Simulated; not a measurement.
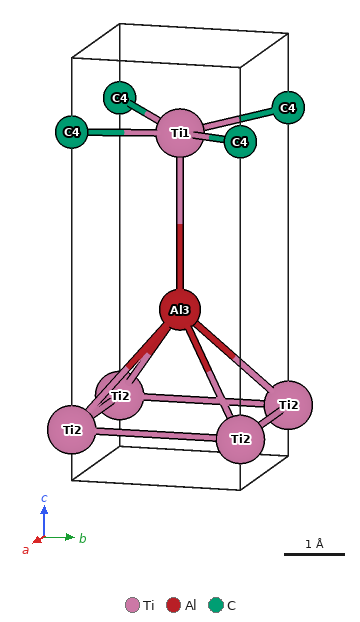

**Figure 1.** The structure (ball-and-stick view of the cell of the calculation, seen slightly off an axis; atoms are numbered from 1 in the order of the input). An atom can appear more than once, as a periodic image.

# What a change does: single-point calculation on Ti₂AlC

System: Ti₂AlC (P4mm, 4 atoms in the cell).
Method of the first run: DFT PBE, scalar-relativistic, plane waves, PAW, spin-polarised.

The structure was made by a generator, so it may or may not be a known phase. Text and figures count atoms from 1; the logs count them from 0 in places.

**The input, the first run**
```yaml
crystal:
  lattice:
    - [2.9317030328, 0.0, 0.0]
    - [0.0, 2.9317030328, 0.0]
    - [0.0, 0.0, 7.2173253241]
  atoms:
    - { symbol: Ti, position: [0.5, 0.5, 0.7930214668], spin: 1.0 }
    - { symbol: Ti, position: [0.0, 0.0, 0.1201507024], spin: 1.0 }
    - { symbol: Al, position: [0.5, 0.5, 0.3753388577] }
    - { symbol: C, position: [0.0, 0.0, 0.8244758031] }
basis:
  ecutwfc: 420
kpoints:
  mp_grid: { grid: [6, 6, 4] }
hamiltonian:
  xc: pbe
scf:
  occupations: { method: gaussian, width: 0.1 }
  lower_state_search: "off"
output:
  forces: true
  stress: true
  eigenvalues: true
  populations: true
magnetization:
  spin_polarized: true
```

Command:
```bash
dft run input.yaml --threads 1 --pin off --max-ram 2560MiB --backend cpu --events-out ev --progress --plain --runs-dir out
```

Hardware: 1 thread of Intel Xeon @ 2.50GHz (Skylake/Cascade Lake), 189 GiB of memory available, shared host.

**Output, shortened to warnings, some set-up lines, iterations and results (the first run)**
```
WARN: the starting moments were not kept: the SCF closed with an absolute magnetisation of 6.7e-6 μB, where they sum to 2 μB in size (2 sites). That is at most 0.1 of that sum. Measured as dr2_m measures the in/out step, that magnetisation stands 4.9e-12 eV from none, at or under the dr2_threshold of 1.0e-7 eV: it is no larger than a step whose dr2_m would equal this threshold. The system may …
Basis set: ecut = 420 eV, 1189 PW (Γ), exchange–correlation on 40×40×100 points (8 copies of the dense FFT grid, shifted against one another)
Symmetry: 8 space group operations
k-points: 30 of 144 (time reversal used)
Initial density: superposition of atomic densities (chi_scale 0.1, normalization cell, long waves kept (reshape's long-wave potential 0.28 eV rms))
[...]
SCF iter   1: F=—  HF=-5790.914468 eV  |F-HF|=—  |Δ(HF+E_count)|=         —  Δρ=6.91e-2 (↑6.91e-2 ↓5.87e-2)  dr2=1.90e1  dr2_m=8.73e-1  M=0.436 μB ∫|m|=0.624 μB  β_m=0.30  …
SCF iter   2: F=—  HF=-5789.212765 eV  |F-HF|=—  |Δ(HF+E_count)|=    1.70e0  Δρ=3.79e-2 (↑3.79e-2 ↓3.51e-2)  dr2=5.62e0  dr2_m=4.32e-1  M=0.453 μB ∫|m|=0.627 μB  β_m=0.30  …
SCF iter   3: F=—  HF=-5788.624398 eV  |F-HF|=—  |Δ(HF+E_count)|=   5.88e-1  Δρ=2.67e-2 (↑2.23e-2 ↓2.67e-2)  dr2=1.65e0  dr2_m=2.22e-1  M=0.486 μB ∫|m|=0.592 μB  β_m=0.30  …
SCF iter   4: F=—  HF=-5788.389948 eV  |F-HF|=—  |Δ(HF+E_count)|=   2.34e-1  Δρ=1.94e-2 (↑1.94e-2 ↓1.55e-2)  dr2=5.75e-1  dr2_m=1.34e-1  M=0.466 μB ∫|m|=0.570 μB  β_m=0.30  …
SCF iter   5: F=—  HF=-5788.376329 eV  |F-HF|=—  |Δ(HF+E_count)|=   1.36e-2  Δρ=1.39e-2 (↑1.39e-2 ↓1.23e-2)  dr2=1.29e-1  dr2_m=7.74e-2  M=0.437 μB ∫|m|=0.526 μB  β_m=0.30  …
[... 12 lines ...]
SCF iter  18: F=-5788.394850 eV  HF=-5788.394850 eV  |F-HF|=4.95e-8  |Δ(HF+E_count)|=   7.06e-8  Δρ=3.61e-6 (↑3.21e-6 ↓3.61e-6)  dr2=6.25e-8  dr2_m=2.41e-9  M=0.000 μB …
SCF iter  19: F=-5788.394850 eV  HF=-5788.394850 eV  |F-HF|=3.03e-9  |Δ(HF+E_count)|=   6.18e-9  Δρ=1.25e-6 (↑7.80e-7 ↓1.25e-6)  dr2=4.00e-9  dr2_m=2.64e-10  M=-0.000 μB …
SCF iter  20: F=-5788.394850 eV  HF=-5788.394850 eV  |F-HF|=6.55e-11  |Δ(HF+E_count)|=  1.00e-10  Δρ=3.70e-7 (↑3.70e-7 ↓2.97e-7)  dr2=2.00e-10  dr2_m=3.22e-11  M=-0.000 μB …
SCF iter  21: F=-5788.394850 eV  HF=-5788.394850 eV  |F-HF|=2.27e-11  |Δ(HF+E_count)|=  1.07e-10  Δρ=1.54e-7 (↑9.77e-8 ↓1.54e-7)  dr2=3.96e-11  dr2_m=3.21e-12  M=0.000 μB …
SCF 1 converged in 21 iterations: F = -5788.394850 eV  dr2 = 3.96e-11
SCF converged after 21 iterations
Magnetization: 0.0000 μB (15.5000 up, 15.5000 down)
Absolute magnetization: 0.0000 μB (∫|ρ↑−ρ↓|, with the PAW one-centre terms)
Spin contamination: 0.0000 ħ² per cell (⟨S²⟩ above its minimum at these occupations)
Per-site moments (μB) at R_I (Å): [(1.5845417539704941e-6, 0.8602358592762998), (4.5953194712219e-7, 0.8802675495976755), (5.306531954026727e-7, 1.1438662883168034), (-8.37397537988437e-7, 0.8602358592762998)]
Free energy (F): -5788.394850 eV
Harris-Foulkes:  -5788.394850 eV  (|F-HF|=2.27e-11)
Internal energy: -5788.376021 eV  (E = F + TS)
E sigma→0 (E₀):  -5788.385435 eV
Entropy (-TS):   -0.018829 eV (-4.707 meV/atom)
Fermi energy:    10.043557 eV
--- Per-component energies (eV) ---
  E_band       = -361.385837
  E_kinetic    = 655.601474
  E_local      = -2924.481101  (includes V_loc(G=0)·N_el)
  E_nonlocal   = 52.088699
  E_hartree    = 1269.324299
  E_xc         = -282.909212
  E_vxc        = -332.653362  (∫ρ·V_xc dr)
  E_paw        = -2660.790711  (= ΣΔE_a)
  E_vpaw       = -350.590043  (= ΣTr[D̂ρ^β])
  E_aug_tail   = 0.000244  (compensation charges beyond the density's cutoff)
  E_ewald      = -1897.209711
  E_smearing   = -0.018829  (= −TS)
  E_closure    = -0.000000  (closes the sum)
  Σ components = -5788.394850   (vs F -5788.394850, Δ=0.00e0)
--- Forces (eV/Å), atoms counted from 1 ---
  atom   1  Ti     0.00000000     0.00000000    -0.02895866
  atom   2  Ti     0.00000000     0.00000000    -0.00392268
  atom   3  Al    -0.00000000     0.00000000    -0.00532417
  atom   4  C     -0.00000000     0.00000000     0.03820241
  max |Σ_I F_I| component: 3.10e-6 eV/Å
--- Stress (GPa, compression-positive) ---
        0.008127       0.000000      -0.000000
        0.000000       0.008127       0.000000
       -0.000000       0.000000       0.298573
  P = ⅓ Tr σ = 0.1049 GPa (1.049 kbar)
--- Löwdin populations: 4 sites ---
  site symbol       q [e]    m [muB]
     0     Ti     11.2294     0.0000
     1     Ti     11.4320     0.0000
     2     Al      3.3171     0.0000
     3      C      4.8462    -0.0000
  spilling = 0.005656 (of n_electrons = 31.000000)
```

For the second run the input was changed thus:
```diff
-    - [2.9317030328, 0.0, 0.0]
-    - [0.0, 2.9317030328, 0.0]
-    - [0.0, 0.0, 7.2173253241]
+    - [3.18631684, 0.0, 0.0]
+    - [0.0, 3.18631684, 0.0]
+    - [0.0, 0.0, 6.54032945]
-    - { symbol: Ti, position: [0.5, 0.5, 0.7930214668], spin: 1.0 }
-    - { symbol: Ti, position: [0.0, 0.0, 0.1201507024], spin: 1.0 }
-    - { symbol: Al, position: [0.5, 0.5, 0.3753388577] }
-    - { symbol: C, position: [0.0, 0.0, 0.8244758031] }
+    - { symbol: Ti, position: [0.5, 0.5, 0.77488802] }
+    - { symbol: Ti, position: [0.0, 0.0, 0.24182528] }
+    - { symbol: Al, position: [0.5, 0.5, 0.30154181] }
+    - { symbol: C, position: [0.0, 0.0, 0.79473172] }
-  populations: true
-magnetization:
-  spin_polarized: true
```

How does the second run compare with the first run?

With the same functional and potentials, the second run lies 941.1 meV per atom higher. The pressure goes from 0.10 to 2.87 GPa. The largest force goes from 0.038 to 2.630 eV/Å. The volume per atom goes from 15.51 to 16.60 Å³. The SCF takes 8 iterations against 21. The plane waves at Γ go from 1189 to 1293. On the same kind of shared host the second run took about 0.28 times as long. The two runs start from different initial densities, which also moves the count.

**Output, shortened to warnings, some set-up lines, iterations and results (the second run)**
```
Basis set: ecut = 420 eV, 1293 PW (Γ), exchange–correlation on 48×48×90 points (8 copies of the dense FFT grid, shifted against one another)
Symmetry: 8 space group operations
k-points: 30 of 144 (time reversal used)
Initial density: superposition of atomic densities (neutral atoms: chi_scale 0, normalization atom), corrected by the library's trained network
[...]
SCF iter   1: F=—  HF=-5784.652919 eV  |F-HF|=—  |Δ(HF+E_count)|=         —  Δρ=1.39e-2  dr2=2.20e-1  ethr=1.77e-3  ⟨swp⟩=5.1  Hψ=2725  notcnv=0
SCF iter   2: F=—  HF=-5784.635129 eV  |F-HF|=—  |Δ(HF+E_count)|=   1.78e-2  Δρ=6.07e-3  dr2=5.39e-2  ethr=7.09e-4  ⟨swp⟩=1.8  Hψ=875  notcnv=0  defer=3
SCF iter   3: F=—  HF=-5784.630607 eV  |F-HF|=—  |Δ(HF+E_count)|=   4.52e-3  Δρ=1.05e-3  dr2=2.36e-3  ethr=1.74e-4  ⟨swp⟩=1.2  Hψ=599  notcnv=0  defer=3
SCF iter   4: F=—  HF=-5784.630394 eV  |F-HF|=—  |Δ(HF+E_count)|=   2.13e-4  Δρ=4.55e-4  dr2=4.34e-4  ethr=7.61e-6  ⟨swp⟩=2.1  Hψ=708  notcnv=0  defer=3
SCF iter   5: F=—  HF=-5784.630336 eV  |F-HF|=—  |Δ(HF+E_count)|=   5.81e-5  Δρ=1.74e-4  dr2=5.13e-5  ethr=1.40e-6  ⟨swp⟩=2.0  Hψ=746  notcnv=0  defer=3
SCF iter   6: F=—  HF=-5784.630343 eV  |F-HF|=—  |Δ(HF+E_count)|=   6.88e-6  Δρ=5.80e-5  dr2=4.81e-6  ethr=1.66e-7  ⟨swp⟩=2.0  Hψ=783  notcnv=0  defer=5
SCF iter   7: F=—  HF=-5784.630342 eV  |F-HF|=—  |Δ(HF+E_count)|=   6.48e-7  Δρ=1.71e-5  dr2=3.71e-7  ethr=1.55e-8  ⟨swp⟩=2.1  Hψ=776  notcnv=0  defer=5
SCF iter   8: F=-5784.630342 eV  HF=-5784.630342 eV  |F-HF|=2.61e-8  |Δ(HF+E_count)|=   2.00e-8  Δρ=4.66e-6  dr2=3.81e-8  ethr=3.23e-10  ⟨swp⟩=5.6  Hψ=2314  notcnv=0
SCF 1 converged in 8 iterations: F = -5784.630342 eV  dr2 = 3.81e-8
SCF converged after 8 iterations
Free energy (F): -5784.630342 eV
Harris-Foulkes:  -5784.630342 eV  (|F-HF|=2.61e-8)
Internal energy: -5784.620145 eV  (E = F + TS)
E sigma→0 (E₀):  -5784.625244 eV
Entropy (-TS):   -0.010197 eV (-2.549 meV/atom)
Fermi energy:    8.982991 eV
--- Per-component energies (eV) ---
  E_band       = -392.437355
  E_kinetic    = 650.413995
  E_local      = -2279.126861  (includes V_loc(G=0)·N_el)
  E_nonlocal   = 56.450818
  E_hartree    = 930.906126
  E_xc         = -280.857065
  E_vxc        = -329.706465  (∫ρ·V_xc dr)
  E_paw        = -2662.212637  (= ΣΔE_a)
  E_vpaw       = -352.277565  (= ΣTr[D̂ρ^β])
  E_aug_tail   = 0.000234  (compensation charges beyond the density's cutoff)
  E_ewald      = -2200.194755
  E_smearing   = -0.010197  (= −TS)
  E_closure    = 0.000000  (closes the sum)
  Σ components = -5784.630342   (vs F -5784.630342, Δ=0.00e0)
--- Forces (eV/Å), atoms counted from 1 ---
  atom   1  Ti    -0.00000000     0.00000000     0.65938329
  atom   2  Ti     0.00000000     0.00000000    -2.62985004
  atom   3  Al     0.00000000     0.00000000     1.79781401
  atom   4  C      0.00000000     0.00000000     0.17247526
  max |Σ_I F_I| component: 1.77e-4 eV/Å
--- Stress (GPa, compression-positive) ---
       12.440352       0.000000       0.000000
        0.000000      12.440352       0.000000
       -0.000000       0.000000     -16.263044
  P = ⅓ Tr σ = 2.8726 GPa (28.726 kbar)
```

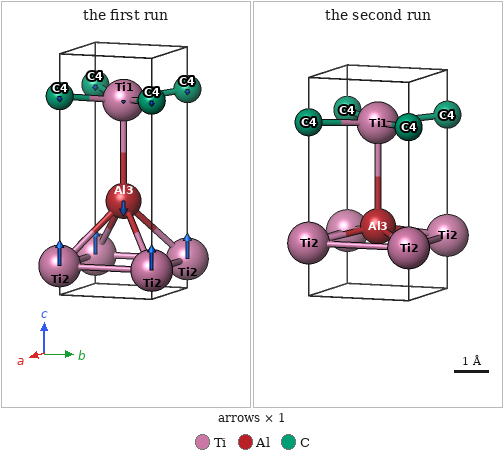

**Figure 2.** The two input geometries at one scale (ball-and-stick view of the cell of the calculation, seen slightly off an axis). The blue arrows on the first give the shifts of the atoms relative to the cell, with their mean removed, at true length. The atom that moves furthest relative to the cell is Ti2 (0.80 Å). Largest moves by element: Ti 0.80 Å, Al 0.48 Å, C 0.19 Å. (The mean shift of all atoms is removed.) The volume changes by +7.0 %, with a = b 2.932 → 3.186 Å (+8.7 %), c 7.217 → 6.540 Å (−9.4 %). Among the contacts that change: Ti2–C4 2.134 → 2.924 Å, Ti2–Al3 2.773 → 2.287 Å, Ti1–Ti1 2.932 → 3.186 Å, Al3–Al3 2.932 → 3.186 Å.

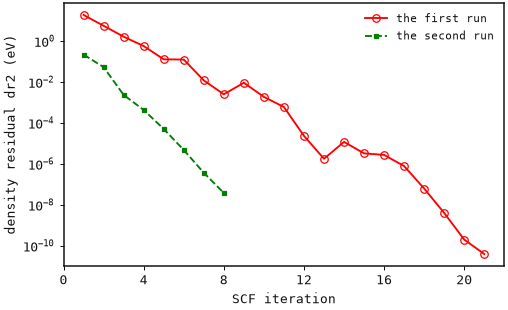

**Figure 3.** Convergence of the two runs: density residual dr2 against the SCF iteration. The first run takes 21 iterations in all, and the second run takes 8.

**The two runs side by side**

| quantity | the first run | the second run |
| --- | --- | --- |
| outcome | converged | converged |
| free energy per atom (eV) | −1447.0987 | −1446.1576 |
| energy per atom, smearing taken to zero (eV) | −1447.0964 | −1446.1563 |
| gap on the mesh (eV) | 0.00 | 0.00 |
| net moment of the cell (μB) | 0.00 | – |
| absolute moment of the cell (μB) | 0.00 | – |
| pressure (GPa) | 0.10 | 2.87 |
| volume per atom (Å³) | 15.51 | 16.60 |
| largest force (eV/Å) | 0.038 | 2.630 |
| SCF iterations | 21 | 8 |
| irreducible k-points | 30 | 30 |
| plane waves at Γ | 1189 | 1293 |
| wall time (shared host) | 49 s | 14 s |

For the first run: Warnings: some starting moments were not kept.
